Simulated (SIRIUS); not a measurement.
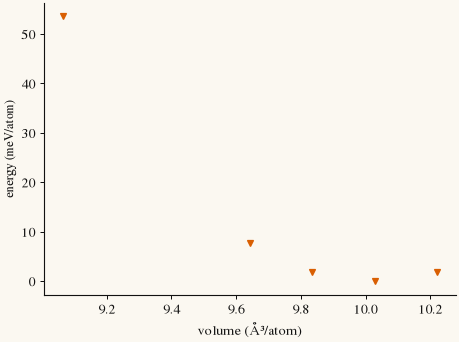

Plotted: energy against volume for CuO, space group P-6m2 (No. 187) (cell built by us, not taken from a database).

Starting cell:
```yaml
crystal:
  lattice:
    - [2.83633, 0.00000, 0.00000]
    - [-1.41816, 2.45633, 0.00000]
    - [0.00000, 0.00000, 2.76811]
  atoms:
    - { symbol: Cu, position: [0.00000, 0.00000, 0.00000] }
    - { symbol: O, position: [0.66667, 0.33333, 0.50000] }
```

Calculation (SIRIUS 7.12.0): all-electron LAPW DFT, no spin polarisation; energies at scaled volumes of the given cell, shape and fractions fixed, counted from the fit's minimum, third-order Birch-Murnaghan fit. Level: BLYP.

k mesh 6×6×5; occupations Fermi–Dirac; smearing width 0.05 eV; potentials all electron FP LAPW; program settings basis apw+lo standard, gk cutoff 4.62 1/bohr, pw cutoff 24 1/bohr.

The points at volume 9.26 Å³/atom and 9.45 Å³/atom are left out of the plot. What values does the calculation give there?

```json
{"volume (Å³/atom)": "9.26", "energy (meV/atom)": "32.85"}
{"volume (Å³/atom)": "9.45", "energy (meV/atom)": "17.83"}
```

Caveats: coarse k mesh; the atomic fractions, and in a volume scan the shape, are frozen while scaling, which makes layered, chain and framework solids too stiff.

The BLYP equation of state behind this (2 atoms in its input) took 3.2 min of wall time on 2 threads of Arm Neoverse V2. The host was shared, so the time is rough.
